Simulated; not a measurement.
## YbS: a failed or faulty run and its cure

System: YbS (Fm-3m, 2 atoms in the cell).
Method of run 1: DFT, PBE, plane waves, PAW, no spin polarisation.

The structure was built on a prototype by a generator; it need not be a known phase. Some settings of this run were made unusual or wrong on purpose. Text and figures count atoms from 1; the logs count them from 0 in places.

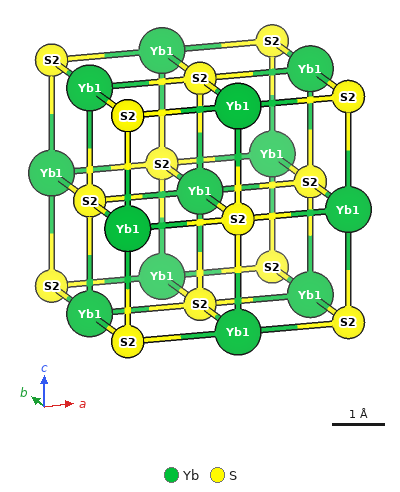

The input geometry (ball-and-stick view of the cell 4 times as large as that of the calculation, set on its symmetry axes, seen slightly off an axis; atoms are numbered from 1 in the order of the input). Near neighbours in the crystal (not all of them lie inside the picture): Yb has 6 S at 2.27 Å; S has 6 Yb at 2.27 Å.

**Input file, run 1**
```yaml
crystal:
  lattice:
    - [0.0, 2.27079907, 2.27079907]
    - [2.27079907, 0.0, 2.27079907]
    - [2.27079907, 2.27079907, 0.0]
  atoms:
    - { symbol: Yb, position: [0.5, 0.5, 0.5] }
    - { symbol: S, position: [0.0, 0.0, 0.0] }
basis:
  ecutwfc: 420
  ecutrho_ratio: 4
kpoints:
  mp_grid: { grid: [8, 8, 8] }
hamiltonian:
  xc: pbe
scf:
  occupations: { method: gaussian, width: 0.05 }
  max_iter: 100
output:
  forces: true
  stress: true
```

Command:
```bash
dft run input.yaml --threads 4 --pin off --max-ram 6144MiB --backend cpu --events-out ev --progress --plain --runs-dir out
```

Hardware: 4 threads of Arm Neoverse N1, 24 GiB of memory available, shared host.

**Output, shortened to warnings, some set-up lines, iterations and results (run 1)**
```
Basis set: ecut = 420 eV, 459 PW (Γ), exchange–correlation on 48×48×48 points (8 copies of the dense FFT grid, shifted against one another)
Symmetry: 48 space group operations
k-points: 29 of 512
Initial density: superposition of atomic densities (neutral atoms: chi_scale 0, normalization atom), corrected by the library's trained network
[...]
SCF iter   1: F=—  HF=-14696.136571 eV  |F-HF|=—  |Δ(HF+E_count)|=         —  Δρ=7.32e-3  dr2=1.54e-2  ethr=1.77e-3  ⟨swp⟩=5.9  Hψ=3181  notcnv=0
SCF iter   2: F=—  HF=-14696.126052 eV  |F-HF|=—  |Δ(HF+E_count)|=   1.05e-2  Δρ=2.94e-3  dr2=2.30e-3  ethr=5.12e-5  ⟨swp⟩=2.1  Hψ=1228  notcnv=0
SCF iter   3: F=—  HF=-14696.126230 eV  |F-HF|=—  |Δ(HF+E_count)|=   1.78e-4  Δρ=2.27e-4  dr2=4.35e-6  ethr=7.68e-6  ⟨swp⟩=2.2  Hψ=948  notcnv=0
SCF iter   4: F=—  HF=-14696.126221 eV  |F-HF|=—  |Δ(HF+E_count)|=   9.09e-6  Δρ=2.14e-4  dr2=5.81e-6  ethr=1.45e-8  ⟨swp⟩=3.3  Hψ=1412  notcnv=0
SCF iter   5: F=—  HF=-14696.126228 eV  |F-HF|=—  |Δ(HF+E_count)|=   7.14e-6  Δρ=6.80e-5  dr2=8.96e-7  ethr=1.45e-8  ⟨swp⟩=2.0  Hψ=957  notcnv=0
SCF iter   6: F=—  HF=-14696.126227 eV  |F-HF|=—  |Δ(HF+E_count)|=   2.87e-7  Δρ=3.03e-6  dr2=1.70e-9  ethr=3.33e-10  ⟨swp⟩=4.9  Hψ=3009  notcnv=0
SCF iter   7: F=-14696.126227 eV  HF=-14696.126227 eV  |F-HF|=4.73e-11  |Δ(HF+E_count)|=   2.44e-8  Δρ=1.13e-6  dr2=1.45e-10  ethr=5.66e-12  ⟨swp⟩=5.1  Hψ=2260  notcnv=0
SCF 1 converged in 7 iterations: F = -14696.126227 eV  dr2 = 1.45e-10
SCF converged after 7 iterations
Free energy (F): -14696.126227 eV
Harris-Foulkes:  -14696.126227 eV  (|F-HF|=4.73e-11)
Internal energy: -14696.125871 eV  (E = F + TS)
E sigma→0 (E₀):  -14696.126049 eV
Entropy (-TS):   -0.000356 eV (-0.178 meV/atom)
Fermi energy:    24.479595 eV
--- Per-component energies (eV) ---
  E_band       = 413.645681
  E_kinetic    = 523.051228
  E_local      = -4721.885422  (includes V_loc(G=0)·N_el)
  E_nonlocal   = 540.584568
  E_hartree    = 2129.624155
  E_xc         = -283.458419
  E_vxc        = -321.575768  (∫ρ·V_xc dr)
  E_paw        = -7938.238185  (= ΣΔE_a)
  E_vpaw       = 134.221909  (= ΣTr[D̂ρ^β])
  E_aug_tail   = 0.000005  (compensation charges beyond the density's cutoff)
  E_ewald      = -4945.803800
  E_smearing   = -0.000356  (= −TS)
  E_closure    = 0.000000  (closes the sum)
  Σ components = -14696.126227   (vs F -14696.126227, Δ=0.00e0)
--- Forces (eV/Å), atoms counted from 1 ---
  atom   1  Yb     0.00000000    -0.00000000     0.00000000
  atom   2  S     -0.00000000     0.00000000    -0.00000000
  max |Σ_I F_I| component: 9.18e-29 eV/Å
--- Stress (GPa, compression-positive) ---
      141.976366       0.000000      -0.000000
        0.000000     141.976366      -0.000000
        0.000000       0.000000     141.976366
  P = ⅓ Tr σ = 141.9764 GPa (1419.764 kbar)
```

> Diagnose this run and give a change of the input that cures it.

The input was spoiled on purpose: a lattice far too small (`crystal.lattice`). The atoms are squeezed together and the pressure is enormous. The program still converged, but the numbers can't be taken as results for the intended system.

A run of the same system that converges differs from this input as follows (lines with − go, lines with + come):
```diff
-    - [0.0, 2.27079907, 2.27079907]
-    - [2.27079907, 0.0, 2.27079907]
-    - [2.27079907, 2.27079907, 0.0]
+    - [0.0, 2.838498843, 2.838498843]
+    - [2.838498843, 0.0, 2.838498843]
+    - [2.838498843, 2.838498843, 0.0]
-  max_iter: 100
+  eigenvalues: true
```

**Output, shortened to warnings, some set-up lines, iterations and results (run 2)**
```
Basis set: ecut = 420 eV, 893 PW (Γ), exchange–correlation on 54×54×54 points (8 copies of the dense FFT grid, shifted against one another)
Symmetry: 48 space group operations
k-points: 29 of 512
Initial density: superposition of atomic densities (neutral atoms: chi_scale 0, normalization atom), corrected by the library's trained network
[...]
SCF iter   1: F=—  HF=-14701.310834 eV  |F-HF|=—  |Δ(HF+E_count)|=         —  Δρ=6.27e-3  dr2=1.60e-2  ethr=1.77e-3  ⟨swp⟩=5.5  Hψ=2714  notcnv=0
SCF iter   2: F=—  HF=-14701.305149 eV  |F-HF|=—  |Δ(HF+E_count)|=   5.68e-3  Δρ=1.74e-3  dr2=1.39e-3  ethr=5.32e-5  ⟨swp⟩=2.1  Hψ=1265  notcnv=0
SCF iter   3: F=—  HF=-14701.304433 eV  |F-HF|=—  |Δ(HF+E_count)|=   7.16e-4  Δρ=1.04e-3  dr2=4.31e-4  ethr=4.62e-6  ⟨swp⟩=2.4  Hψ=900  notcnv=0
SCF iter   4: F=—  HF=-14701.304170 eV  |F-HF|=—  |Δ(HF+E_count)|=   2.63e-4  Δρ=5.89e-5  dr2=1.08e-6  ethr=1.44e-6  ⟨swp⟩=2.5  Hψ=913  notcnv=0
SCF iter   5: F=—  HF=-14701.304140 eV  |F-HF|=—  |Δ(HF+E_count)|=   3.05e-5  Δρ=1.75e-5  dr2=4.92e-8  ethr=3.59e-9  ⟨swp⟩=2.0  Hψ=983  notcnv=0
SCF iter   6: F=-14701.304139 eV  HF=-14701.304139 eV  |F-HF|=4.46e-8  |Δ(HF+E_count)|=   1.40e-7  Δρ=4.10e-6  dr2=4.32e-9  ethr=1.64e-10  ⟨swp⟩=6.6  Hψ=2908  notcnv=0
SCF 1 converged in 6 iterations: F = -14701.304139 eV  dr2 = 4.32e-9
SCF converged after 6 iterations
Free energy (F): -14701.304139 eV
Harris-Foulkes:  -14701.304139 eV  (|F-HF|=4.46e-8)
Internal energy: -14701.302695 eV  (E = F + TS)
E sigma→0 (E₀):  -14701.303417 eV
Entropy (-TS):   -0.001445 eV (-0.722 meV/atom)
Fermi energy:    12.017361 eV
--- Per-component energies (eV) ---
  E_band       = 59.206130
  E_kinetic    = 463.901437
  E_local      = -6338.378180  (includes V_loc(G=0)·N_el)
  E_nonlocal   = 577.839246
  E_hartree    = 2768.519261
  E_xc         = -262.431827
  E_vxc        = -293.508342  (∫ρ·V_xc dr)
  E_paw        = -7954.109606  (= ΣΔE_a)
  E_vpaw       = 112.307261  (= ΣTr[D̂ρ^β])
  E_aug_tail   = 0.000005  (compensation charges beyond the density's cutoff)
  E_ewald      = -3956.643032
  E_smearing   = -0.001445  (= −TS)
  E_closure    = 0.000000  (closes the sum)
  Σ components = -14701.304139   (vs F -14701.304139, Δ=0.00e0)
--- Forces (eV/Å), atoms counted from 1 ---
  atom   1  Yb     0.00000000    -0.00000000     0.00000000
  atom   2  S     -0.00000000    -0.00000000     0.00000000
  max |Σ_I F_I| component: 1.24e-28 eV/Å
--- Stress (GPa, compression-positive) ---
       -2.796987       0.000000       0.000000
        0.000000      -2.796987      -0.000000
        0.000000       0.000000      -2.796987
  P = ⅓ Tr σ = -2.7970 GPa (-27.970 kbar)
```

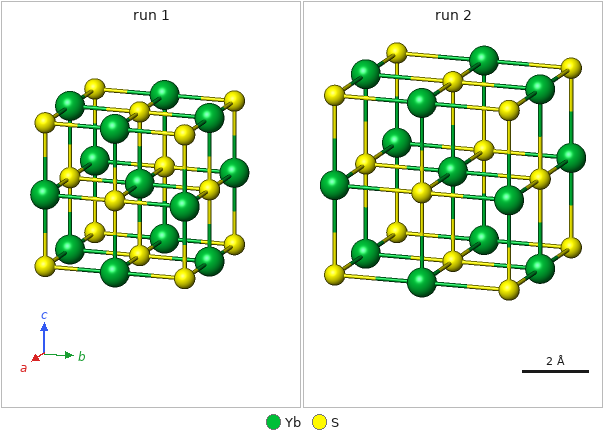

The two input geometries at one scale (ball-and-stick view of the cell 4 times as large as that of the calculation, set on its symmetry axes, seen slightly off an axis). No atom moves by more than 0.005 Å relative to the cell. The drawn cell changes as follows: a = b = c 4.542 → 5.677 Å (+25.0 %); the volume changes by +95.3 %. Among the contacts that change: S–Yb 2.271 → 2.838 Å.

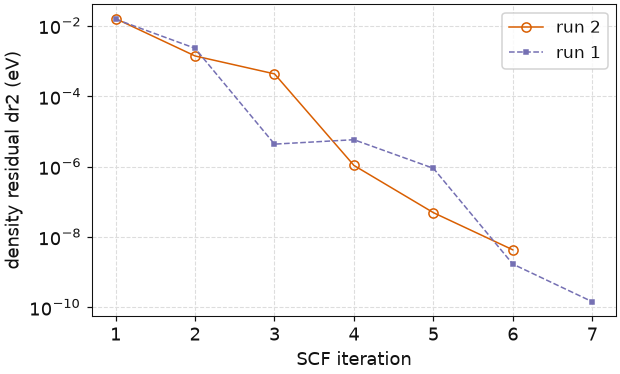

Convergence of the two runs: density residual dr2 against the SCF iteration. Run 2 takes 6 iterations in all, and run 1 takes 7.

**The two runs side by side**

| quantity | run 1 | run 2 |
| --- | --- | --- |
| outcome | converged | converged |
| free energy per atom (eV) | −7348.0631 | −7350.6521 |
| energy per atom, smearing taken to zero (eV) | −7348.0630 | −7350.6517 |
| gap on the mesh (eV) | – | 0.00 |
| pressure (GPa) | 141.98 | −2.80 |
| volume per atom (Å³) | 11.71 | 22.87 |
| largest force (eV/Å) | 0.000 | 0.000 |
| SCF iterations | 7 | 6 |
| irreducible k-points | 29 | 29 |
| plane waves at Γ | 459 | 893 |
| wall time (shared host) | 0.74 s | 1.4 s |

With the same functional and potentials, run 2 lies 2589.0 meV per atom lower. The pressure goes from 141.98 to −2.80 GPa. The volume per atom goes from 11.71 to 22.87 Å³. The SCF takes 6 iterations against 7. The plane waves at Γ go from 459 to 893.
